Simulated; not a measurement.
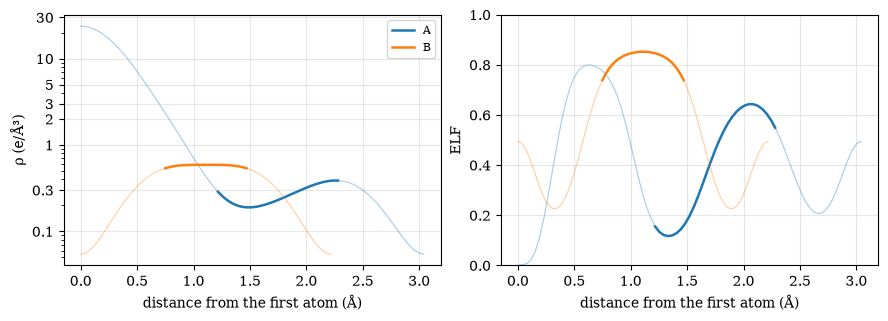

*TbSi2. Valence electron density and electron localisation function along straight lines between neighbouring atoms. Thin, pale parts lie inside the atomic spheres.*

Space group P6/mmm; started from the AlB2 prototype; computed pressure about 11 GPa in this cell; the SCF solution may not be the lowest one; Hubbard U of 6 eV on Tb f only; spin-polarised.

Level of theory: DFT PBE+U, scalar-relativistic, plane waves, PAW.

Core electrons are frozen (PAW), and the valence fields are smoothed inside the atomic spheres.

Question: Which curve belongs to which contact (Si–Si and Tb–Si)? The first atom named is at distance zero.

Answer: Curve A: Tb–Si (3.04 Å): the density is about 0.19 e/Å³ at the midpoint; the ELF peaks at about 0.65 in the valence shell of Si, 1.0 Å from its nucleus, and drops to about 0.10 between the two atoms. Curve B: Si–Si (2.22 Å): the density is about 0.59 e/Å³ at the midpoint; the ELF peaks at about 0.85 between the atoms.

The PBE+U single point behind this (3 atoms in its input) took 32 s of wall time on 4 threads of Arm Neoverse V1, with a peak memory of 1.3 GiB. The host was shared, so the time is rough. The program was a development build.
